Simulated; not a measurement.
**Energy of CoO along an even scaling of the cell**

System: CoO (2 atoms in the cell).
Method: Kohn-Sham DFT of a periodic cell, PBE, built-in PAW, spin-polarised.

The 5 runs differ only in the geometry, by an even scaling of the cell at fixed fractional positions. The structure was built on a prototype by a generator; it need not be a known phase.

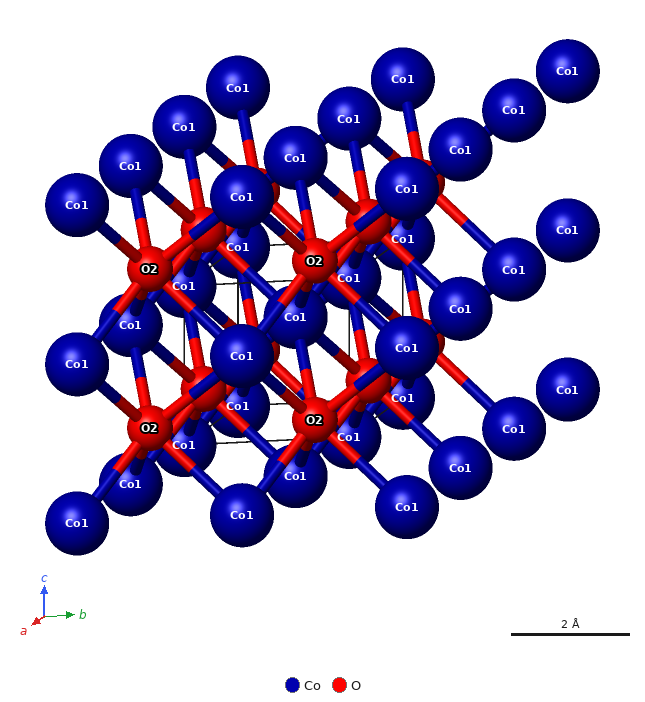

Figure 1. The structure of run 3 (ball-and-stick view of the cell of the calculation, repeated 3 × 2 × 2, seen slightly off an axis; atoms are numbered from 1 in the order of the input).

## Input of run 3
```yaml
crystal:
  lattice:
    - [2.8752156702, 0.0, 0.0]
    - [-1.4376078301, 2.4900098078, 0.0]
    - [0.0, 0.0, 2.8060680384]
  atoms:
    - { symbol: Co, position: [0.0, 0.0, 0.0], spin: 2.0 }
    - { symbol: O, position: [0.6666666667, 0.3333333333, 0.5] }
hamiltonian:
  xc: pbe
  pseudopotentials: { kind: paw }
magnetization:
  spin_polarized: true
kpoints:
  mp_grid: { grid: [11, 11, 10] }
scf:
  occupations: { method: fermi_dirac, width: 0.05 }
output:
  forces: true
  stress: true
  eigenvalues: true
```

Command:
```bash
dft run input.yaml --threads 2 --pin off --max-ram 5120MiB --backend cpu --events-out ev --progress --plain --runs-dir out
```

Run 4 differs from it as follows:
```diff
-    - [2.8752156702, 0.0, 0.0]
-    - [-1.4376078301, 2.4900098078, 0.0]
-    - [0.0, 0.0, 2.8060680384]
+    - [2.893886425, 0.0, 0.0]
+    - [-1.4469432074, 2.5061791557, 0.0]
+    - [0.0, 0.0, 2.82428977]
```

## Results, with one run withheld

| run | volume per atom (Å³) | free energy per atom, from the lowest run given (meV) | pressure (GPa) |
| --- | --- | --- | --- |
| 1 | 9.257 | 0.00 | 3.14 |
| 2 | 9.848 | 9.74 | −7.78 |
| 3 | 10.045 | 21.09 | −10.65 |
| 4 | 10.242 | ? | ? |
| 5 | 10.439 | 53.44 | −15.49 |

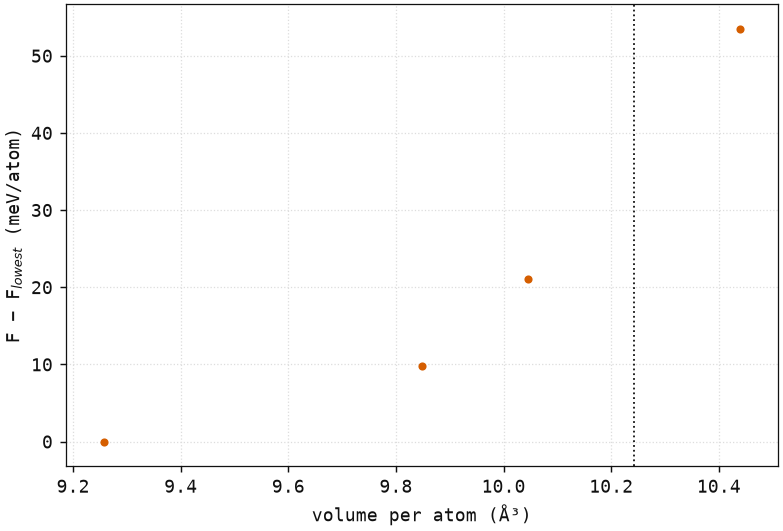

Figure 2. Free energy per atom of the runs given; the dotted line marks run 4.

Fit the runs given and predict run 4.

A quadratic polynomial in V^(−2/3) (the Birch–Murnaghan form), fitted to the 4 runs given, misses them by at most 0.03 meV per atom. With x = V^(−2/3) − 0.21716 Å⁻², it reads F = 11.44 − 3509 x + 2.4059e+05 x² (meV per atom). At run 4 it gives 35.74 meV per atom, and the run itself gives 35.79. The slope of the fit gives a pressure −dF/dV of −13.21 GPa there, and the run prints −13.21 GPa. The fit has its minimum at 9.404 Å³ per atom, where V d²F/dV² gives 184 GPa. Cell shape and fractional positions are held, so this is the stiffness under even scaling; the relaxed bulk modulus wasn't computed.

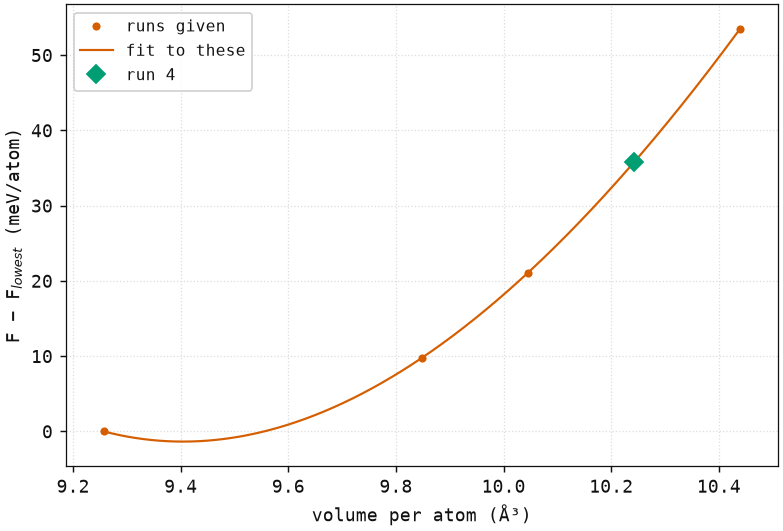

Figure 3. The fit and the withheld run.

## Output, shortened to warnings, some set-up lines, iterations and results (run 4)
```
Basis set: ecut = 420 eV, 405 PW (Γ), exchange–correlation on 40×40×40 points (8 copies of the dense FFT grid, shifted against one another)
Symmetry: 12 space group operations
k-points: 96 of 1210 (time reversal used)
Initial density: superposition of atomic densities (chi_scale 0.1, normalization cell, long waves kept (reshape's long-wave potential 0.00 eV rms))
[...]
SCF iter   1: F=—  HF=-5690.980789 eV  |F-HF|=—  |Δ(HF+E_count)|=         —  Δρ=1.24e-1 (↑1.06e-1 ↓1.24e-1)  dr2=8.91e0  dr2_m=3.92e-2  M=1.883 μB ∫|m|=1.888 μB  β_m=0.30  …
SCF iter   2: F=—  HF=-5691.845076 eV  |F-HF|=—  |Δ(HF+E_count)|=   8.64e-1  Δρ=1.06e-1 (↑1.06e-1 ↓9.74e-2)  dr2=2.60e-1  dr2_m=1.85e0  M=2.986 μB ∫|m|=2.999 μB  β_m=0.31  …
SCF iter   3: F=—  HF=-5691.442295 eV  |F-HF|=—  |Δ(HF+E_count)|=         —  Δρ=7.10e-2 (↑6.42e-2 ↓7.10e-2)  dr2=3.04e-1  dr2_m=7.84e-1  M=2.966 μB ∫|m|=2.992 μB  β_m=0.31  …
SCF iter   4: F=—  HF=-5691.483527 eV  |F-HF|=—  |Δ(HF+E_count)|=   4.12e-2  Δρ=6.10e-2 (↑4.55e-2 ↓6.10e-2)  dr2=4.34e-2  dr2_m=5.01e-1  M=3.001 μB ∫|m|=3.034 μB  β_m=0.58  …
SCF iter   5: F=—  HF=-5691.845120 eV  |F-HF|=—  |Δ(HF+E_count)|=   3.62e-1  Δρ=3.05e-2 (↑3.05e-2 ↓1.45e-2)  dr2=9.18e-2  dr2_m=7.37e-2  M=3.000 μB ∫|m|=3.042 μB  β_m=0.65  …
[... 5 lines ...]
SCF iter  11: F=—  HF=-5691.921280 eV  |F-HF|=—  |Δ(HF+E_count)|=   8.94e-6  Δρ=1.08e-4 (↑3.58e-5 ↓1.08e-4)  dr2=2.80e-6  dr2_m=4.00e-7  M=3.000 μB ∫|m|=3.053 μB  β_m=0.97  …
SCF iter  12: F=—  HF=-5691.921280 eV  |F-HF|=—  |Δ(HF+E_count)|=   1.40e-7  Δρ=4.08e-5 (↑1.81e-5 ↓4.08e-5)  dr2=5.76e-7  dr2_m=3.82e-8  M=3.000 μB ∫|m|=3.053 μB  β_m=0.84  …
SCF iter  13: F=—  HF=-5691.921280 eV  |F-HF|=—  |Δ(HF+E_count)|=   6.56e-8  Δρ=1.38e-5 (↑6.18e-6 ↓1.38e-5)  dr2=7.83e-8  dr2_m=3.44e-9  M=3.000 μB ∫|m|=3.053 μB  β_m=0.92  …
SCF iter  14: F=-5691.921280 eV  HF=-5691.921280 eV  |F-HF|=9.52e-9  |Δ(HF+E_count)|=   3.01e-9  Δρ=5.72e-6 (↑2.06e-6 ↓5.72e-6)  dr2=1.09e-8  dr2_m=7.15e-10  M=3.000 μB …
SCF 1 converged in 14 iterations: F = -5691.921280 eV  dr2 = 1.09e-8
the search or the solves at the SCF's close seem to have found levels that the self-consistency loop had missed (the run counts 2). By its estimate they hold under 1e-12 electrons; where the run keeps them, the occupations were computed again with them
SCF converged after 14 iterations
Magnetization: 3.0000 μB (13.0000 up, 10.0000 down)
Absolute magnetization: 3.0531 μB (∫|ρ↑−ρ↓|, with the PAW one-centre terms)
Spin contamination: 0.0120 ħ² per cell (⟨S²⟩ above its minimum at these occupations)
Per-site moments (μB) at R_I (Å): [(2.5253501361200796, 0.9023930728428022), (0.40828567347932765, 0.9023930728428022)]
Free energy (F): -5691.921280 eV
Harris-Foulkes:  -5691.921280 eV  (|F-HF|=9.52e-9)
Internal energy: -5691.892148 eV  (E = F + TS)
E sigma→0 (E₀):  -5691.906714 eV
Entropy (-TS):   -0.029132 eV (-14.566 meV/atom)
Fermi energy:    12.712871 eV
--- Per-component energies (eV) ---
  E_band       = -332.402398
  E_kinetic    = 614.896005
  E_local      = -3538.503989  (includes V_loc(G=0)·N_el)
  E_nonlocal   = 511.854558
  E_hartree    = 1449.260258
  E_xc         = -228.029847
  E_vxc        = -292.979281  (∫ρ·V_xc dr)
  E_paw        = -1675.235729  (= ΣΔE_a)
  E_vpaw       = -526.189049  (= ΣTr[D̂ρ^β])
  E_aug_tail   = 0.002385  (compensation charges beyond the density's cutoff)
  E_ewald      = -2826.135790
  E_smearing   = -0.029132  (= −TS)
  E_closure    = -0.000000  (closes the sum)
  Σ components = -5691.921280   (vs F -5691.921280, Δ=0.00e0)
--- Forces (eV/Å), atoms counted from 1 ---
  atom   1  Co     0.00000000    -0.00000000     0.00000000
  atom   2  O     -0.00000000     0.00000000     0.00000000
  max |Σ_I F_I| component: 2.78e-17 eV/Å
--- Stress (GPa, compression-positive) ---
      -11.256819       0.000000       0.000000
        0.000000     -11.256819       0.000000
        0.000000       0.000000     -17.107595
  P = ⅓ Tr σ = -13.2071 GPa (-132.071 kbar)
```
